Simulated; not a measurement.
**LuPO₄: geometry relaxation (part 2 of 2)**

LuPO₄ (12 atoms in the cell); DFT r2SCAN, scalar-relativistic, plane waves, PAW, no spin polarisation; cutoff 500 eV, 6×6×6 k-mesh, Gaussian smearing of 0.05 eV. It belongs to a series of runs on one base structure; here: volume × 1.040.

## Output, continued
```
--- Forces (eV/Å), atoms counted from 1 ---
  atom   1  P      0.00000000    -0.00000000     0.00000000
  atom   2  P      0.00000000     0.00000000     0.00000000
  atom   3  Lu     0.00000000     0.00000000     0.00000000
  atom   4  Lu    -0.00000000     0.00000000     0.00000000
  atom   5  O     -0.00081225     0.00023774    -0.00065844
  atom   6  O      0.00081225    -0.00023774    -0.00065844
  atom   7  O     -0.00023774    -0.00081225    -0.00065844
  atom   8  O      0.00023774     0.00081225    -0.00065844
  atom   9  O      0.00081225    -0.00023774     0.00065844
  atom  10  O     -0.00081225     0.00023774     0.00065844
  atom  11  O      0.00023774     0.00081225     0.00065844
  atom  12  O     -0.00023774    -0.00081225     0.00065844
  max |Σ_I F_I| component: 2.60e-18 eV/Å
--- Stress (GPa, compression-positive) ---
       -6.390036      -0.000000       0.000000
        0.000000      -6.390036       0.000000
        0.000000       0.000000      -6.412590
  P = ⅓ Tr σ = -6.3976 GPa (-63.976 kbar)
--- Band table (eV; the first three rows and the last of 36) ---
  k-point 0: bands = ["-45.8966", "-45.8877", "-16.1120", "-16.0058", "-16.0058", "-15.9844", "-15.9844", "-15.8488", "-12.1790", "-11.3450", "-9.2551", "-9.2551", "-9.1582", "-9.0840", "-9.0840", "-8.8577", "0.8820", "1.6438", "3.5248", "3.9063", "3.9063", "3.9309", "4.4783", "4.4783", "5.4424", "5.6039", "5.8487", "6.3536", "6.3536", "6.6574", "6.7521", "6.9291", "6.9291", "6.9700", "7.0777", "7.1057", "7.1057", "7.1241", "7.1241", "7.1425", "7.1743", "7.2134", "7.2134", "7.2934", "7.4941", "7.9168", "8.1313", "8.1313", "8.4553", "8.4553", "8.5222", "8.9384", "9.3790", "9.3790", "16.0954", "16.1039", "16.8139", "17.3387", "17.5496", "17.8470", "17.8470", "18.0598", "18.0598", "18.2698", "18.5730", "19.6830"]
  k-point 1: bands = ["-45.8959", "-45.8883", "-16.1150", "-16.0249", "-16.0090", "-16.0030", "-15.9676", "-15.8493", "-12.0128", "-11.3487", "-9.4038", "-9.2600", "-9.2357", "-9.1306", "-9.1210", "-8.7669", "1.1914", "1.5430", "3.6607", "3.7688", "3.9364", "4.1351", "4.1795", "4.4332", "5.5716", "5.7724", "5.9904", "6.3752", "6.4845", "6.6300", "6.7325", "6.8674", "6.9370", "6.9971", "7.0800", "7.0966", "7.1020", "7.1070", "7.1433", "7.1440", "7.1623", "7.2324", "7.2828", "7.3008", "7.5006", "7.7263", "8.1183", "8.1437", "8.2771", "8.4466", "8.6407", "8.7001", "9.1570", "9.4234", "16.1203", "16.5080", "16.8614", "17.1048", "17.3010", "17.5493", "17.9536", "17.9752", "18.4403", "18.6439", "18.7718", "19.9459"]
  k-point 2: bands = ["-45.8943", "-45.8898", "-16.1154", "-16.0652", "-16.0203", "-16.0107", "-15.9287", "-15.8593", "-11.7443", "-11.4599", "-9.5151", "-9.2847", "-9.2543", "-9.2255", "-9.0688", "-8.8072", "1.4672", "1.7333", "3.3592", "3.4677", "3.8657", "4.2062", "4.2883", "4.5454", "5.9383", "6.0341", "6.0933", "6.3341", "6.4910", "6.6119", "6.6825", "6.8949", "6.9725", "6.9922", "7.0396", "7.0756", "7.0877", "7.0969", "7.1615", "7.1714", "7.1769", "7.1941", "7.1963", "7.3072", "7.3410", "7.8597", "7.9524", "8.0722", "8.3567", "8.4496", "8.7028", "8.8930", "8.9944", "9.3281", "15.9342", "16.1193", "16.9747", "17.3550", "17.3795", "17.8580", "18.1178", "18.1566", "18.6042", "18.6317", "19.6516", "19.7689"]
  k-point 35: bands = ["-45.8922", "-45.8922", "-16.0722", "-16.0722", "-15.9969", "-15.9969", "-15.9169", "-15.9169", "-11.7152", "-11.7152", "-9.2722", "-9.2722", "-9.0748", "-9.0748", "-9.0614", "-9.0614", "1.4069", "1.4069", "3.4060", "3.4060", "3.7638", "3.7638", "4.8994", "4.8994", "5.5584", "5.5584", "6.2869", "6.2869", "6.6443", "6.6443", "6.8516", "6.8516", "6.8562", "6.8562", "7.0512", "7.0512", "7.0692", "7.0692", "7.1148", "7.1148", "7.1330", "7.1330", "7.2854", "7.2854", "7.3314", "7.3314", "7.7147", "7.7147", "8.8518", "8.8518", "9.0157", "9.0157", "9.2499", "9.2499", "16.4721", "16.4721", "17.3543", "17.3543", "17.3984", "17.3984", "18.1249", "18.1249", "18.3895", "18.3895", "18.5660", "18.5660"]
--- Relaxed structure (5 steps of the walk, 5 accepted, 1 SCFs on fresh bases) ---
  F+E_penalty+E_count = -35571.73374955 eV   max|allowed force component| = 8.122e-4 eV/Å   (the final SCF, on the basis selected at the relaxed cell)
  cell:  # Å, volume = 129.8176 Å³
    - [-2.404997581558354, 2.404997581558354, 5.61105397060395]
    - [2.404997581558354, -2.404997581558354, 5.61105397060395]
    - [2.404997581558354, 2.404997581558354, -5.61105397060395]
  atoms:
    - { symbol: P, position: [0.24999999999999994, 0.7500000000000001, 0.5000000000000001] }
    - { symbol: P, position: [0.5, 0.5, -1.312778370033851e-20] }
    - { symbol: Lu, position: [0.7500000000000001, 0.24999999999999994, 0.5000000000000001] }
    - { symbol: Lu, position: [1.6988705689746942e-20, 1.511330801827036e-20, -1.3127783700338639e-20] }
    - { symbol: O, position: [0.08072151993967919, 0.9522876551544723, 0.38678957811841685] }
    - { symbol: O, position: [0.5654980770360556, 0.6939319418212623, 0.613210421881583] }
    - { symbol: O, position: [0.7022876551544722, 0.8154980770360555, 0.3715661352147932] }
    - { symbol: O, position: [0.4439319418212623, 0.3307215199396791, 0.6284338647852068] }
    - { symbol: O, position: [0.6692784800603209, 0.2977123448455277, 0.11321042188158309] }
    - { symbol: O, position: [0.18450192296394452, 0.5560680581787377, 0.886789578118417] }
    - { symbol: O, position: [0.04771234484552772, 0.4345019229639446, 0.1284338647852068] }
    - { symbol: O, position: [0.3060680581787378, 0.919278480060321, 0.8715661352147932] }
```

## Trajectory as extended XYZ (Å, eV, eV/Å), 6 frames, from step=1 to step=6
```
12
Lattice="-2.4088 2.4088 5.5932 2.4088 -2.4088 5.5932 2.4088 2.4088 -5.5932" Properties=species:S:1:pos:R:3:forces:R:3 step=1 energy=-35571.72474 pressure_GPa=-7.56
P     2.4088    0.0000    2.7966    0.0000   0.0000   0.0000
P     0.0000    0.0000    5.5932    0.0000   0.0000   0.0000
Lu    0.0000    2.4088    2.7966    0.0000   0.0000   0.0000
Lu    0.0000    0.0000    0.0000    0.0000   0.0000   0.0000
O     3.0303   -1.1712    3.6218   -0.1069   0.2279  -0.1908
O     1.7873    1.1712    3.6218    0.1069  -0.2279  -0.1908
O     1.1712    0.6215    6.4184   -0.2279  -0.1069  -0.1908
O     1.2377    1.7873    0.8252    0.2279   0.1069  -0.1908
O    -0.6215    1.1712    4.7680    0.1069  -0.2279   0.1908
O     3.0303    1.2377   -0.8252   -0.1069   0.2279   0.1908
O     1.2377   -0.6215    1.9714    0.2279   0.1069   0.1908
O     3.5800    0.6215    1.9714   -0.2279  -0.1069   0.1908
12
Lattice="-2.4077 2.4077 5.5985 2.4077 -2.4077 5.5985 2.4077 2.4077 -5.5985" Properties=species:S:1:pos:R:3:forces:R:3 step=2 energy=-35571.73103 pressure_GPa=-7.05
P     2.4077    0.0000    2.7993    0.0000   0.0000   0.0000
P     0.0000    0.0000    5.5985    0.0000   0.0000   0.0000
Lu    0.0000    2.4077    2.7993    0.0000   0.0000   0.0000
Lu    0.0000    0.0000    0.0000    0.0000   0.0000   0.0000
O     3.0294   -1.1685    3.6224   -0.0590   0.1174  -0.1051
O     1.7860    1.1685    3.6224    0.0590  -0.1174  -0.1051
O     1.1685    0.6217    6.4216   -0.1174  -0.0590  -0.1051
O     1.2392    1.7860    0.8231    0.1174   0.0590  -0.1051
O    -0.6217    1.1685    4.7754    0.0590  -0.1174   0.1051
O     3.0294    1.2392   -0.8231   -0.0590   0.1174   0.1051
O     1.2392   -0.6217    1.9761    0.1174   0.0590   0.1051
O     3.5762    0.6217    1.9761   -0.1174  -0.0590   0.1051
12
Lattice="-2.4043 2.4043 5.6145 2.4043 -2.4043 5.6145 2.4043 2.4043 -5.6145" Properties=species:S:1:pos:R:3:forces:R:3 step=3 energy=-35571.73357 pressure_GPa=-6.36
P     2.4043    0.0000    2.8073    0.0000   0.0000   0.0000
P     0.0000    0.0000    5.6145    0.0000   0.0000   0.0000
Lu    0.0000    2.4043    2.8073    0.0000   0.0000   0.0000
Lu    0.0000    0.0000    0.0000    0.0000   0.0000   0.0000
O     3.0230   -1.1670    3.6277    0.0121   0.0054   0.0038
O     1.7855    1.1670    3.6277   -0.0121  -0.0054   0.0038
O     1.1670    0.6187    6.4350   -0.0054   0.0121   0.0038
O     1.2373    1.7855    0.8205    0.0054  -0.0121   0.0038
O    -0.6187    1.1670    4.7941   -0.0121  -0.0054  -0.0038
O     3.0230    1.2373   -0.8205    0.0121   0.0054  -0.0038
O     1.2373   -0.6187    1.9868    0.0054  -0.0121  -0.0038
O     3.5712    0.6187    1.9868   -0.0054   0.0121  -0.0038
12
Lattice="-2.4056 2.4056 5.6083 2.4056 -2.4056 5.6083 2.4056 2.4056 -5.6083" Properties=species:S:1:pos:R:3:forces:R:3 step=4 energy=-35571.73369 pressure_GPa=-6.37
P     2.4056    0.0000    2.8041    0.0000   0.0000   0.0000
P     0.0000    0.0000    5.6083    0.0000   0.0000   0.0000
Lu    0.0000    2.4056    2.8041    0.0000   0.0000   0.0000
Lu    0.0000    0.0000    0.0000    0.0000   0.0000   0.0000
O     3.0278   -1.1651    3.6246    0.0010  -0.0175   0.0047
O     1.7834    1.1651    3.6246   -0.0010   0.0175   0.0047
O     1.1651    0.6222    6.4287    0.0175   0.0010   0.0047
O     1.2405    1.7834    0.8204   -0.0175  -0.0010   0.0047
O    -0.6222    1.1651    4.7878   -0.0010   0.0175  -0.0047
O     3.0278    1.2405   -0.8204    0.0010  -0.0175  -0.0047
O     1.2405   -0.6222    1.9837   -0.0175  -0.0010  -0.0047
O     3.5707    0.6222    1.9837    0.0175   0.0010  -0.0047
12
Lattice="-2.4050 2.4050 5.6111 2.4050 -2.4050 5.6111 2.4050 2.4050 -5.6111" Properties=species:S:1:pos:R:3:forces:R:3 step=5 energy=-35571.73377 pressure_GPa=-6.40
P     2.4050    0.0000    2.8055    0.0000   0.0000   0.0000
P     0.0000    0.0000    5.6111    0.0000   0.0000   0.0000
Lu    0.0000    2.4050    2.8055    0.0000   0.0000   0.0000
Lu    0.0000    0.0000    0.0000    0.0000   0.0000   0.0000
O     3.0263   -1.1659    3.6260   -0.0008   0.0002  -0.0007
O     1.7837    1.1659    3.6260    0.0008  -0.0002  -0.0007
O     1.1659    0.6213    6.4315   -0.0002  -0.0008  -0.0007
O     1.2391    1.7837    0.8204    0.0002   0.0008  -0.0007
O    -0.6213    1.1659    4.7906    0.0008  -0.0002   0.0007
O     3.0263    1.2391   -0.8204   -0.0008   0.0002   0.0007
O     1.2391   -0.6213    1.9851    0.0002   0.0008   0.0007
O     3.5709    0.6213    1.9851   -0.0002  -0.0008   0.0007
12
Lattice="-2.4050 2.4050 5.6111 2.4050 -2.4050 5.6111 2.4050 2.4050 -5.6111" Properties=species:S:1:pos:R:3:forces:R:3 step=6 energy=-35571.73375 pressure_GPa=-6.40
P     2.4050    0.0000    2.8055    0.0000   0.0000   0.0000
P     0.0000    0.0000    5.6111    0.0000   0.0000   0.0000
Lu    0.0000    2.4050    2.8055    0.0000   0.0000   0.0000
Lu    0.0000    0.0000    0.0000    0.0000   0.0000   0.0000
O     3.0263   -1.1659    3.6260   -0.0008   0.0002  -0.0007
O     1.7837    1.1659    3.6260    0.0008  -0.0002  -0.0007
O     1.1659    0.6213    6.4315   -0.0002  -0.0008  -0.0007
O     1.2391    1.7837    0.8204    0.0002   0.0008  -0.0007
O    -0.6213    1.1659    4.7906    0.0008  -0.0002   0.0007
O     3.0263    1.2391   -0.8204   -0.0008   0.0002   0.0007
O     1.2391   -0.6213    1.9851    0.0002   0.0008   0.0007
O     3.5709    0.6213    1.9851   -0.0002  -0.0008   0.0007
```

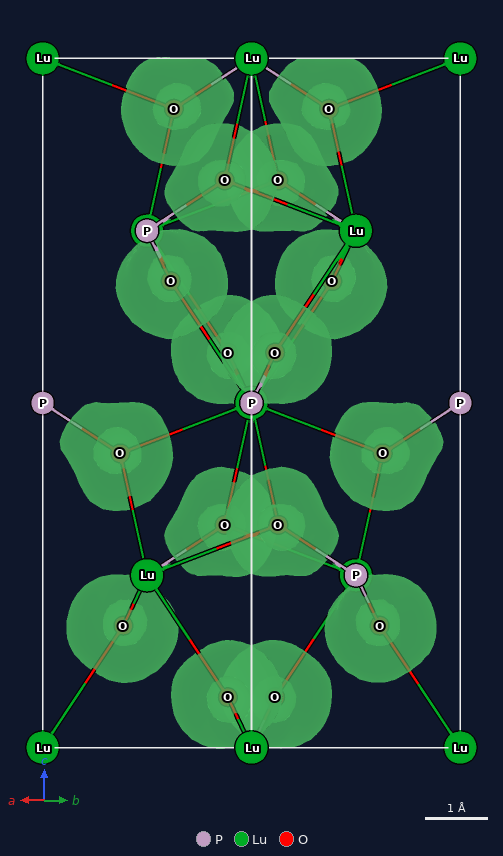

Figure 1. Isosurface of the ELF at 0.7 (green), seen along [110]. Core shells and regions of very low density are left out. Sticks mark near contacts. The outline is the cell set on symmetry axes. Lu–O (2.32 Å): the ELF peaks at about 0.85 in the valence shell of O, 0.6 Å from its nucleus, and drops to about 0.10 between the two atoms. The plotted fields are those of the smooth pseudo-waves, so they aren't physical inside the PAW spheres.

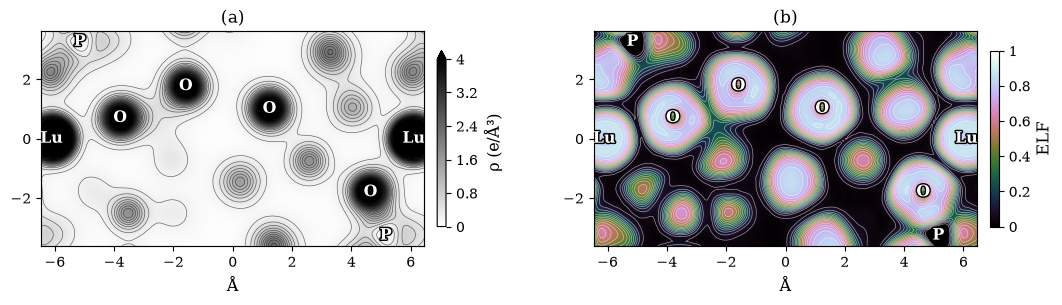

Figure 2. (a) valence pseudo-density; (b) ELF on the (111) plane of the conventional cell. The section cuts through P, Lu and O sites. Lu–O (2.32 Å): the density is about 0.37 e/Å³ at the midpoint; the ELF peaks at about 0.85 in the valence shell of O, 0.6 Å from its nucleus, and drops to about 0.10 between the two atoms. Away from the nuclei the density in this plane falls to 0.03 e/Å³ at its lowest. The strong features right at Lu lie inside the PAW spheres (semicore, d or f shells) and say nothing about bonding.

This output came from the following input.

## The input
```yaml
crystal:
  lattice:
    - [-2.4088272694, 2.4088272694, 5.5932266207]
    - [2.4088272694, -2.4088272694, 5.5932266207]
    - [2.4088272694, 2.4088272694, -5.5932266207]
  atoms:
    - { symbol: P, position: [0.25, 0.75, 0.5] }
    - { symbol: P, position: [0.5, 0.5, 0.0] }
    - { symbol: Lu, position: [0.75, 0.25, 0.5] }
    - { symbol: Lu, position: [0.0, 0.0, 0.0] }
    - { symbol: O, position: [0.0806663449, 0.952767623, 0.3859023419] }
    - { symbol: O, position: [0.5668652811, 0.6947640029, 0.6140976581] }
    - { symbol: O, position: [0.702767623, 0.8168652811, 0.3721012782] }
    - { symbol: O, position: [0.4447640029, 0.3306663449, 0.6278987218] }
    - { symbol: O, position: [0.6693336551, 0.297232377, 0.1140976581] }
    - { symbol: O, position: [0.1831347189, 0.5552359971, 0.8859023419] }
    - { symbol: O, position: [0.047232377, 0.4331347189, 0.1278987218] }
    - { symbol: O, position: [0.3052359971, 0.9193336551, 0.8721012782] }
basis:
  ecutwfc: 500
  ecutrho_ratio: 4
kpoints:
  mp_grid: { grid: [6, 6, 6] }
hamiltonian:
  xc: r2scan
scf:
  occupations: { method: gaussian, width: 0.05 }
output:
  forces: true
  stress: true
  eigenvalues: true
  write_density: true
  write_potential: true
  elf: true
  volumetric_format: npy
relax:
  f_tol: 0.01
  max_steps: 40
  cell: { stress_tol: 0.1, fix: [volume] }
```

Launched with:
```bash
dft run input.yaml --threads 4 --pin off --max-ram 8192MiB --backend cpu --events-out ev --progress --plain --runs-dir out
```

## Summary

- outcome: converged
- space group (tolerance 0.01 Å): I4₁/a (88)
- electrons treated: 108
- free energy: −35571.7337 eV
- Fermi energy: 12.623 eV
- gap on the k-point mesh: 6.40 eV
- pressure: −6.40 GPa
- final volume: 129.82 Å³
- largest force (length of the vector) at the end: 0.001 eV/Å
- final cell: a = 6.561 Å, b = 6.561 Å, c = 6.561 Å, α = 137.00°, β = 137.00°, γ = 62.44°
- hardware: 4 threads of Arm Neoverse V2, 24 GiB of memory available, shared host
- wall time: 75 s (CPU time 4.9 min)
- peak memory: 1.3 GiB

## Remarks

The cell is under a tension of 6.4 GPa at this level, so it is not at its volume of zero pressure.
